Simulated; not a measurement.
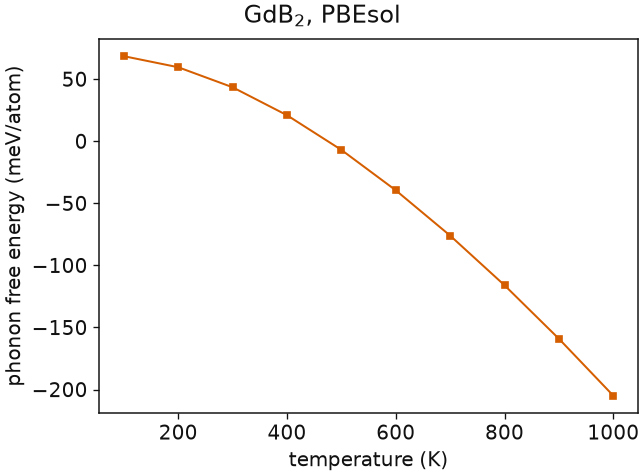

The plot gives the computed phonon free energy against temperature for GdB₂, space group P6/mmm (No. 191) (cell built by us, not taken from a database).

Starting cell:
```
CELL_PARAMETERS angstrom
3.26428 0.00000 0.00000
-1.63214 2.82695 0.00000
0.00000 0.00000 3.90568
ATOMIC_POSITIONS crystal
Gd 0.00000 0.00000 0.00000
B 0.33333 0.66667 0.50000
B 0.66667 0.33333 0.50000
```

Method: plane-wave density functional theory, PAW datasets, Gaussian smearing 0.15 eV: harmonic lattice thermodynamics at fixed volume from displacements in the supercell given; kB is Boltzmann's constant. Level: PBEsol, collinear spin. The state reached is ferromagnetic.

PAW set soft_2; wave cutoff 420 eV; symmetry use detected; k mesh of unit cell 12×12×10; supercell (2, 2, 2).

From this curve and the settings, what does the calculation give for the phonon entropy and phonon heat capacity at the same points?

The phonon entropy rises from 0.598 kB/atom at temperature 100 K to 5.471 kB/atom at 1000 K. The phonon heat capacity rises from 0.880 kB/atom at temperature 100 K to 2.909 kB/atom at 1000 K.

```
temperature (K)  phonon entropy (kB/atom)  phonon heat capacity (kB/atom)
            100                     0.598                           0.880
            200                     1.464                           1.692
            300                     2.261                           2.224
            400                     2.944                           2.508
            500                     3.522                           2.666
            600                     4.017                           2.760
            700                     4.448                           2.820
            800                     4.827                           2.860
            900                     5.166                           2.889
           1000                     5.471                           2.909
```

Caveats: a metal or a gap under 0.1 eV, low and unstable modes depend on mesh and smearing.

Timing: the PBEsol phonon run behind this needed 2.6 min on 4 threads of Intel Xeon 6975P-C (Granite Rapids), with a peak memory of 4.2 GiB. Command: `dft run input.yaml --threads 4 --pin off --max-ram 8192MiB --backend cpu --events-out ev --progress --plain --runs-dir out`. The host was shared, so the time is rough. The program was a development build.
